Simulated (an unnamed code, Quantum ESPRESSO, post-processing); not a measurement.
# 1T-GeCl2, 1 layer: capacitance across a vacuum gap, part 3 of 5

How does the Fermi level of 1T-GeCl2, 1 layer move as charge is added against a counter-electrode?

Quantum ESPRESSO 7.5; plane-wave DFT, PBE, GBRV ultrasoft pseudopotentials; geometry by the unnamed code with PAW datasets.

So far. Step 3 (Ground state: charge -0.024 e): Gauss's law asks for a slope of 180.95 q/A = -0.323 eV/Å in the gap; the run gives -0.322. Step 4 (Ground state: charge -0.012 e): The electrode's potential over the Fermi level goes from 2.995 to 3.726 eV, the far face's from 4.347 to 4.405 eV.

## (5) Self-consistent run

The input, q2.in:

```
&control
  prefix = 'q2'
  outdir = './out'
  pseudo_dir = './pseudo'
  calculation = 'scf'
  tprnfor = .true.
/
&system
  ibrav = 0
  nat = 3
  ntyp = 2
  ecutwfc = 40
  ecutrho = 200
  occupations = 'smearing'
  smearing = 'fd'
  degauss = 0.004
  assume_isolated = 'esm'
  esm_bc = 'bc3'
  tot_charge = 0.0
/
&electrons
  conv_thr = 1e-08
  mixing_beta = 0.4
  electron_maxstep = 120
  mixing_mode = 'local-TF'
  startingpot = 'file'
/
ATOMIC_SPECIES
  Cl  35.4500  cl_pbe_v1.4.uspp.F.UPF
  Ge  72.6300  ge_pbe_v1.4.uspp.F.UPF
CELL_PARAMETERS angstrom
  3.93863104094506 -0.00000000000000 0.00000000000000
  -1.96931552047253 3.41095453759237 -0.00000000000000
  0.00000000000000 -0.00000000000000 18.58830051540000
ATOMIC_POSITIONS crystal
  Cl  0.666666666667 0.333333333333 0.082277051391
  Ge  0.000000000000 0.000000000000 0.161392060352
  Cl  0.333333333333 0.666666666667 0.240506626172
K_POINTS automatic
  36 36 1 0 0 0
```

The run is started by

```console
> cp -r out/q1.save out/q2.save
> OMP_NUM_THREADS=1 mpirun -n 4 pw.x -nk 4 -in q2.in > q2.out
```

Log:

```text
[banner, memory and clock lines left out]
Program PWSCF v.7.5 starts
[...]
Message from routine setup:
[...]
number of electrons       =        28.00
     number of Kohn-Sham states=           18
     kinetic-energy cutoff     =      40.0000  Ry
     charge density cutoff     =     200.0000  Ry
[...]
number of k points=   127  Fermi-Dirac smearing, width (Ry)=  0.0040
[...]
Dense  grid:    80499 G-vectors     FFT dimensions: (  36,  36, 160)
[...]
The initial density is read from file :
[...]
negative rho (up, down):  2.842E-02 0.000E+00
     Starting wfcs are   17 randomized atomic wfcs +    1 random wfcs
[...]
negative rho (up, down):  2.849E-02 0.000E+00
[...]
estimated scf accuracy    <       0.00192321 Ry
[...]
negative rho (up, down):  2.870E-02 0.000E+00
[...]
estimated scf accuracy    <       0.00112747 Ry
[...]
negative rho (up, down):  2.860E-02 0.000E+00
[...]
estimated scf accuracy    <       0.00010346 Ry
[...]
negative rho (up, down):  2.855E-02 0.000E+00
[...]
estimated scf accuracy    <       0.00005821 Ry
[...]
negative rho (up, down):  2.832E-02 0.000E+00
[...]
estimated scf accuracy    <       0.00003342 Ry
[...]
negative rho (up, down):  2.836E-02 0.000E+00
[...]
estimated scf accuracy    <       0.00001260 Ry
[...]
negative rho (up, down):  2.839E-02 0.000E+00
[...]
estimated scf accuracy    <       0.00000476 Ry
[...]
negative rho (up, down):  2.839E-02 0.000E+00
[...]
estimated scf accuracy    <       0.00000121 Ry
[...]
negative rho (up, down):  2.839E-02 0.000E+00
[...]
estimated scf accuracy    <       0.00000026 Ry
[...]
negative rho (up, down):  2.841E-02 0.000E+00
[...]
estimated scf accuracy    <       0.00000014 Ry
[...]
negative rho (up, down):  2.843E-02 0.000E+00
[...]
estimated scf accuracy    <       0.00000022 Ry
[...]
negative rho (up, down):  2.843E-02 0.000E+00
[...]
estimated scf accuracy    <       0.00000008 Ry
[...]
negative rho (up, down):  2.843E-02 0.000E+00
[...]
the Fermi energy is    -5.5581 ev
!    total energy              =    -280.40254103 Ry
     estimated scf accuracy    <          8.4E-09 Ry
     smearing contrib. (-TS)   =      -0.00000000 Ry
     internal energy E=F+TS    =    -280.40254103 Ry
[...]
one-electron contribution =   -4525.73975248 Ry
     hartree contribution      =    2269.65593502 Ry
     xc contribution           =     -76.98944802 Ry
     ewald contribution        =    2052.67072446 Ry
     convergence has been achieved in  13 iterations
     negative rho (up, down):  2.843E-02 0.000E+00
[...]
Total force =     0.000044     Total SCF correction =     0.000232
[...]
```

This step gave:

* Fermi energy: -5.558 eV
* vacuum line at the lower end of the cell, over the Fermi level: 5.559 eV
* slope of the potential above: 1.61e-4 eV/Å
* vacuum line at the upper end of the cell, over the Fermi level: 5.558 eV

The run needed 13 iterations to bring the estimated error under 1e-08 Ry.

The electrode's potential over the Fermi level goes from 3.726 to 5.558 eV, the far face's from 4.405 to 5.559 eV. The neutral sheet has a gap, in which the smearing places the Fermi level.

## (6) Ground state: charge 0.012 e

q3.in is the input of step 5 with these lines changed:

```diff
@@ -1,3 +1,3 @@
 &control
-  prefix = 'q2'
+  prefix = 'q3'
   outdir = './out'
@@ -18,3 +18,3 @@
   esm_bc = 'bc3'
-  tot_charge = 0.0
+  tot_charge = 0.012
 /
```

The run is started by

```console
> cp -r out/q2.save out/q3.save
> OMP_NUM_THREADS=1 mpirun -n 4 pw.x -nk 4 -in q3.in > q3.out
```

Log:

```text
[banner, memory and clock lines left out]
Program PWSCF v.7.5 starts
[...]
Message from routine setup:
[...]
number of electrons       =        27.99
     number of Kohn-Sham states=           18
     kinetic-energy cutoff     =      40.0000  Ry
     charge density cutoff     =     200.0000  Ry
[...]
number of k points=   127  Fermi-Dirac smearing, width (Ry)=  0.0040
[...]
Dense  grid:    80499 G-vectors     FFT dimensions: (  36,  36, 160)
[...]
The initial density is read from file :
[...]
negative rho (up, down):  2.842E-02 0.000E+00
     Starting wfcs are   17 randomized atomic wfcs +    1 random wfcs
[...]
negative rho (up, down):  2.847E-02 0.000E+00
[...]
estimated scf accuracy    <       0.00198778 Ry
[...]
negative rho (up, down):  2.866E-02 0.000E+00
[...]
estimated scf accuracy    <       0.00115352 Ry
[...]
negative rho (up, down):  2.863E-02 0.000E+00
[...]
estimated scf accuracy    <       0.00010342 Ry
[...]
negative rho (up, down):  2.858E-02 0.000E+00
[...]
estimated scf accuracy    <       0.00005819 Ry
[...]
negative rho (up, down):  2.834E-02 0.000E+00
[...]
estimated scf accuracy    <       0.00003210 Ry
[...]
negative rho (up, down):  2.838E-02 0.000E+00
[...]
estimated scf accuracy    <       0.00001189 Ry
[...]
negative rho (up, down):  2.840E-02 0.000E+00
[...]
estimated scf accuracy    <       0.00000545 Ry
[...]
negative rho (up, down):  2.840E-02 0.000E+00
[...]
estimated scf accuracy    <       0.00000205 Ry
[...]
negative rho (up, down):  2.841E-02 0.000E+00
[...]
estimated scf accuracy    <       0.00000056 Ry
[...]
negative rho (up, down):  2.844E-02 0.000E+00
[...]
estimated scf accuracy    <       0.00000058 Ry
[...]
negative rho (up, down):  2.844E-02 0.000E+00
[...]
estimated scf accuracy    <       0.00000012 Ry
[...]
negative rho (up, down):  2.843E-02 0.000E+00
[...]
estimated scf accuracy    <       0.00000005 Ry
[...]
negative rho (up, down):  2.843E-02 0.000E+00
[...]
estimated scf accuracy    <       0.00000003 Ry
[...]
negative rho (up, down):  2.844E-02 0.000E+00
[...]
estimated scf accuracy    <       0.00000002 Ry
[...]
negative rho (up, down):  2.844E-02 0.000E+00
[...]
the Fermi energy is    -7.5469 ev
!    total energy              =    -280.39622216 Ry
     estimated scf accuracy    <          2.7E-09 Ry
     smearing contrib. (-TS)   =      -0.00024921 Ry
     internal energy E=F+TS    =    -280.39597295 Ry
[...]
one-electron contribution =   -4524.36373682 Ry
     hartree contribution      =    2268.27821869 Ry
     xc contribution           =     -76.98117928 Ry
     ewald contribution        =    2052.67072446 Ry
     convergence has been achieved in  15 iterations
     negative rho (up, down):  2.844E-02 0.000E+00
[...]
Total force =     0.002011     Total SCF correction =     0.000175
[...]
```

This step gave:

| Property | Result |
| --- | --- |
| Fermi energy | -7.547 eV |
| vacuum line at the lower end of the cell, over the Fermi level | 6.868 eV |
| slope of the potential above | 0.1613 eV/Å |
| vacuum line at the upper end of the cell, over the Fermi level | 7.547 eV |

The electrode's potential over the Fermi level goes from 5.558 to 7.547 eV, the far face's from 5.559 to 6.868 eV. The neutral sheet has a gap, in which the smearing places the Fermi level.

## (7) Self-consistent run: charge 0.024 e

q4.in is the input of step 6 with these lines changed:

```diff
@@ -1,3 +1,3 @@
 &control
-  prefix = 'q3'
+  prefix = 'q4'
   outdir = './out'
@@ -18,3 +18,3 @@
   esm_bc = 'bc3'
-  tot_charge = 0.012
+  tot_charge = 0.024
 /
```

The run is started by

```console
> cp -r out/q3.save out/q4.save
> OMP_NUM_THREADS=1 mpirun -n 4 pw.x -nk 4 -in q4.in > q4.out
```

Log:

```text
[banner, memory and clock lines left out]
Program PWSCF v.7.5 starts
[...]
Message from routine setup:
[...]
number of electrons       =        27.98
     number of Kohn-Sham states=           18
     kinetic-energy cutoff     =      40.0000  Ry
     charge density cutoff     =     200.0000  Ry
[...]
number of k points=   127  Fermi-Dirac smearing, width (Ry)=  0.0040
[...]
Dense  grid:    80499 G-vectors     FFT dimensions: (  36,  36, 160)
[...]
The initial density is read from file :
[...]
negative rho (up, down):  2.843E-02 0.000E+00
     Starting wfcs are   17 randomized atomic wfcs +    1 random wfcs
[...]
negative rho (up, down):  2.848E-02 0.000E+00
[...]
estimated scf accuracy    <       0.00200098 Ry
[...]
negative rho (up, down):  2.868E-02 0.000E+00
[...]
estimated scf accuracy    <       0.00115247 Ry
[...]
negative rho (up, down):  2.863E-02 0.000E+00
[...]
estimated scf accuracy    <       0.00010260 Ry
[...]
negative rho (up, down):  2.858E-02 0.000E+00
[...]
estimated scf accuracy    <       0.00005475 Ry
[...]
negative rho (up, down):  2.836E-02 0.000E+00
[...]
estimated scf accuracy    <       0.00003085 Ry
[...]
negative rho (up, down):  2.839E-02 0.000E+00
[...]
estimated scf accuracy    <       0.00000959 Ry
[...]
negative rho (up, down):  2.840E-02 0.000E+00
[...]
estimated scf accuracy    <       0.00000472 Ry
[...]
negative rho (up, down):  2.840E-02 0.000E+00
[...]
estimated scf accuracy    <       0.00000350 Ry
[...]
negative rho (up, down):  2.843E-02 0.000E+00
[...]
estimated scf accuracy    <       0.00000063 Ry
[...]
negative rho (up, down):  2.846E-02 0.000E+00
[...]
estimated scf accuracy    <       0.00000087 Ry
[...]
negative rho (up, down):  2.845E-02 0.000E+00
[...]
estimated scf accuracy    <       0.00000021 Ry
[...]
negative rho (up, down):  2.844E-02 0.000E+00
[...]
estimated scf accuracy    <       0.00000029 Ry
[...]
negative rho (up, down):  2.844E-02 0.000E+00
[...]
estimated scf accuracy    <       0.00000018 Ry
[...]
negative rho (up, down):  2.844E-02 0.000E+00
[...]
estimated scf accuracy    <       0.00000005 Ry
[...]
negative rho (up, down):  2.845E-02 0.000E+00
[...]
the Fermi energy is    -8.2528 ev
!    total energy              =    -280.38924911 Ry
     estimated scf accuracy    <          4.9E-09 Ry
     smearing contrib. (-TS)   =      -0.00043252 Ry
     internal energy E=F+TS    =    -280.38881659 Ry
[...]
one-electron contribution =   -4522.98211760 Ry
     hartree contribution      =    2266.89540654 Ry
     xc contribution           =     -76.97282998 Ry
     ewald contribution        =    2052.67072446 Ry
     convergence has been achieved in  15 iterations
     negative rho (up, down):  2.845E-02 0.000E+00
[...]
Total force =     0.004045     Total SCF correction =     0.000300
[...]
```

Read from the output:

```
Fermi energy                                                   : -8.253 eV
vacuum line at the lower end of the cell, over the Fermi level : 6.892 eV
slope of the potential above                                   : 0.3223 eV/Å
vacuum line at the upper end of the cell, over the Fermi level : 8.252 eV
```

The electrode's potential over the Fermi level goes from 7.547 to 8.252 eV, the far face's from 6.868 to 6.892 eV.

## (8) Ground state: charge 0.048 e

q5.in is the input of step 7 with these lines changed:

```diff
@@ -1,3 +1,3 @@
 &control
-  prefix = 'q4'
+  prefix = 'q5'
   outdir = './out'
@@ -18,3 +18,3 @@
   esm_bc = 'bc3'
-  tot_charge = 0.024
+  tot_charge = 0.048
 /
```

The run is started by

```console
> cp -r out/q4.save out/q5.save
> OMP_NUM_THREADS=1 mpirun -n 4 pw.x -nk 4 -in q5.in > q5.out
```

Log:

```text
[banner, memory and clock lines left out]
Program PWSCF v.7.5 starts
[...]
Message from routine setup:
[...]
number of electrons       =        27.95
     number of Kohn-Sham states=           18
     kinetic-energy cutoff     =      40.0000  Ry
     charge density cutoff     =     200.0000  Ry
[...]
number of k points=   127  Fermi-Dirac smearing, width (Ry)=  0.0040
[...]
Dense  grid:    80499 G-vectors     FFT dimensions: (  36,  36, 160)
[...]
The initial density is read from file :
[...]
negative rho (up, down):  2.843E-02 0.000E+00
     Starting wfcs are   17 randomized atomic wfcs +    1 random wfcs
[...]
negative rho (up, down):  2.849E-02 0.000E+00
[...]
estimated scf accuracy    <       0.00845970 Ry
[...]
negative rho (up, down):  2.878E-02 0.000E+00
[...]
estimated scf accuracy    <       0.00471960 Ry
[...]
negative rho (up, down):  2.881E-02 0.000E+00
[...]
estimated scf accuracy    <       0.00042255 Ry
[...]
negative rho (up, down):  2.872E-02 0.000E+00
[...]
estimated scf accuracy    <       0.00027855 Ry
[...]
negative rho (up, down):  2.842E-02 0.000E+00
[...]
estimated scf accuracy    <       0.00013060 Ry
[...]
negative rho (up, down):  2.846E-02 0.000E+00
[...]
estimated scf accuracy    <       0.00009818 Ry
[...]
negative rho (up, down):  2.847E-02 0.000E+00
[...]
estimated scf accuracy    <       0.00005605 Ry
[...]
negative rho (up, down):  2.846E-02 0.000E+00
[...]
estimated scf accuracy    <       0.00002274 Ry
[...]
negative rho (up, down):  2.845E-02 0.000E+00
[...]
estimated scf accuracy    <       0.00000255 Ry
[...]
negative rho (up, down):  2.846E-02 0.000E+00
[...]
estimated scf accuracy    <       0.00000172 Ry
[...]
negative rho (up, down):  2.844E-02 0.000E+00
[...]
estimated scf accuracy    <       0.00000668 Ry
[...]
negative rho (up, down):  2.845E-02 0.000E+00
[...]
estimated scf accuracy    <       0.00000026 Ry
[...]
negative rho (up, down):  2.847E-02 0.000E+00
[...]
estimated scf accuracy    <       0.00000012 Ry
[...]
negative rho (up, down):  2.846E-02 0.000E+00
[...]
estimated scf accuracy    <       0.00000010 Ry
[...]
negative rho (up, down):  2.846E-02 0.000E+00
[...]
estimated scf accuracy    <       0.00000003 Ry
[...]
negative rho (up, down):  2.847E-02 0.000E+00
[...]
estimated scf accuracy    <       0.00000003 Ry
[...]
negative rho (up, down):  2.847E-02 0.000E+00
[...]
the Fermi energy is    -9.6325 ev
!    total energy              =    -280.37346654 Ry
     estimated scf accuracy    <          2.9E-09 Ry
     smearing contrib. (-TS)   =      -0.00073475 Ry
     internal energy E=F+TS    =    -280.37273178 Ry
[...]
one-electron contribution =   -4520.20859778 Ry
     hartree contribution      =    2264.12108615 Ry
     xc contribution           =     -76.95594461 Ry
     ewald contribution        =    2052.67072446 Ry
     convergence has been achieved in  17 iterations
     negative rho (up, down):  2.847E-02 0.000E+00
[...]
Total force =     0.007619     Total SCF correction =     0.000154
[...]
```

Read from the output:

| Item | Value |
| --- | --- |
| Fermi energy | -9.633 eV |
| vacuum line at the lower end of the cell, over the Fermi level | 6.903 eV |
| slope of the potential above | 0.6445 eV/Å |
| vacuum line at the upper end of the cell, over the Fermi level | 9.631 eV |

The electrode's potential over the Fermi level goes from 8.252 to 9.631 eV, the far face's from 6.892 to 6.903 eV.

Gauss's law asks for a slope of 180.95 q/A = 0.647 eV/Å in the gap; the run gives 0.645.

Each curve counts from the Fermi level of its own run.

The potential energy (potential at -0.024 e) oscillates, so the rows of the table below give means over windows of 2 Å about each position, cut where the curve ends. Its maxima inside the range that stand out by 2 % of the span (Å: eV): 2.2: -3.79, 3.8: -3.86, 6.3: 3.88. Its minima: 1.5: -10.1, 3.0: -7.19, 4.4: -10.2.

The runs together. The potential energy by z; means over each step:

```csv
z (Å),potential at -0.024 e (eV),potential at -0.012 e (eV),potential at 0 e (eV),potential at 0.012 e (eV),potential at 0.024 e (eV),potential at 0.048 e (eV)
-8,4.35,4.40,5.56,6.87,6.89,6.90
-6,4.35,4.40,5.56,6.87,6.89,6.90
-4,4.35,4.40,5.56,6.87,6.89,6.90
-2,4.35,4.40,5.56,6.87,6.89,6.90
0,3.47,3.52,4.68,5.99,6.01,6.02
2,-6.39,-6.33,-5.18,-3.87,-3.84,-3.82
4,-6.45,-6.37,-5.20,-3.86,-3.82,-3.76
6,3.16,3.37,4.69,6.16,6.35,6.70
8,3.41,3.93,5.56,7.34,7.83,8.80
```

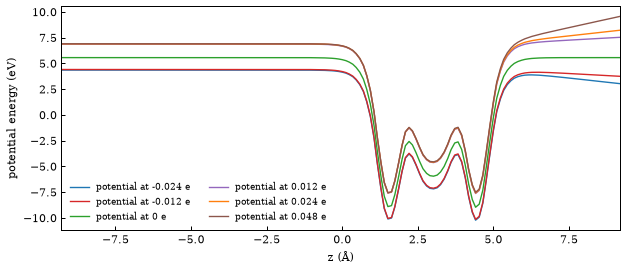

Potential energy, plotted against z.

## (9) Potential against charge, and the capacitance

Electrode's potential less the Fermi level against charge of the slab:

```csv
charge of the slab (1e13 e/cm²),electrode's potential less the Fermi level (eV)
-1.79,3.00
-0.89,3.73
0.00,5.56
0.89,7.55
1.79,8.25
3.57,9.63
```

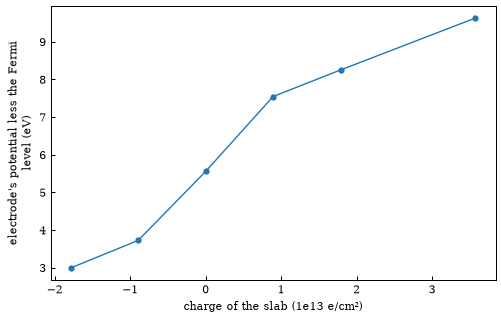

Electrode's potential less the Fermi level, plotted against charge of the slab.

Slopes between neighbouring charges; a slope that includes zero charge spans the gap. Differential capacitance against charge of the slab:

```csv
charge of the slab (1e13 e/cm²),differential capacitance (μF/cm²)
-1.34,1.96
-0.45,0.781
0.45,0.720
1.34,2.03
2.68,2.08
```

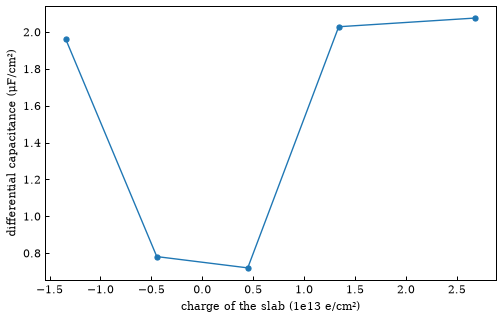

Differential capacitance against charge of the slab.

(Continued in part 4 of 5.)

[Logs are printed without paths, hosts, clocks, repeated set-up lines and the standing remarks that a program may print on its own settings, such as how far it seeks lower states.]

[Hosts, paths, dates, database ids (printed as entryN), source tags and the programs' standing remarks are cut or masked in the printed files.]

[Maps of the electrostatic potential energy from the unnamed code leave out the sawtooth potential of an applied field or a dipole correction, so their vacuum need not be flat; planar profiles and work functions include it.]
